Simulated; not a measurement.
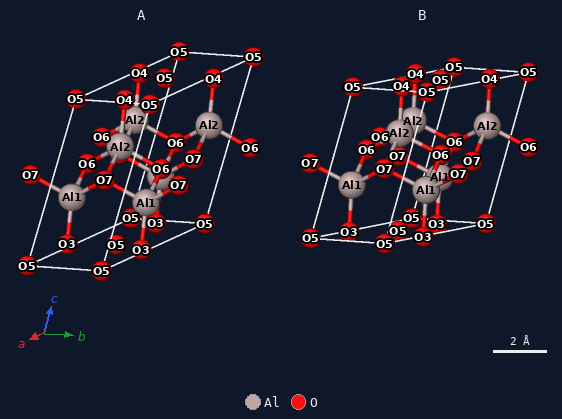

Two geometries of solid Al₂O₅ (a generated structure, set up in C2/m), drawn at one scale. One is the start of a relaxation, the other its converged end. Style: ball-and-stick. Shown: the conventional cell (2 times the calculation's cell), slightly off an axis. Lengths and directions refer to the drawn axes.

Method: DFT PBE, scalar-relativistic, plane waves, PAW. Settings: plane-wave cutoff 420 eV; k-point mesh 10 × 10 × 6; occupations gaussian; smearing width 0.02 eV; no spin polarisation; cell and atoms relaxed; force threshold 0.005 eV/Å; at most 80 steps.

Which of the two is the end point?

Structure B is the relaxed one. The largest moves relative to the cell, 0.16 Å, are those of O3 and O4. O3 goes along [−1 0 −3]. By element the largest moves are O 0.16 Å, Al 0.10 Å. The drawn cell changes as follows: a 10.739 → 10.559 Å (−1.7 %), b 3.019 → 3.020 Å (0.0 %), c 7.497 → 6.715 Å (−10.4 %), β 132.2° → 125.4°; the volume changes by −3.1 %. Near-neighbour distances that change, for instance: Al1–O3 1.791 → 1.783 Å, Al1–O7 1.778 → 1.772 Å. Bond angles that change, for instance: O3–Al1–O6 138.7° → 134.2°. The space group stays C2/m (No. 12). The energy falls by 26.5 meV per cell of the calculation in 21 accepted moves (29 points after the start). Largest force component: 0.046 eV/Å at the start, 0.003 eV/Å at the end. The pressure goes from 0.02 to 0.00 GPa. The line search rejected the trial step at point 6 of the run, counted from 0. The SCF was repeated 7 times at an unchanged geometry on a basis and grid sized afresh for the cell, which shifted the energy by 4.2 meV per cell of the calculation at most.

Limits of the set-up: without a dispersion correction the spacing of layers or molecules that only dispersion holds together is unreliable.

Run time: the PBE cell relaxation behind this (7 atoms in its input) needed 5.4 min (wall time) on 4 threads of Intel Xeon at 2.5 GHz (Skylake/Cascade Lake), with a peak memory of 0.65 GiB. The command was `dft run input.yaml --threads 4 --pin off --max-ram 12288MiB --backend cpu --events-out ev --progress --plain --runs-dir out`. The host was shared, so the time is rough. The program was a development build.
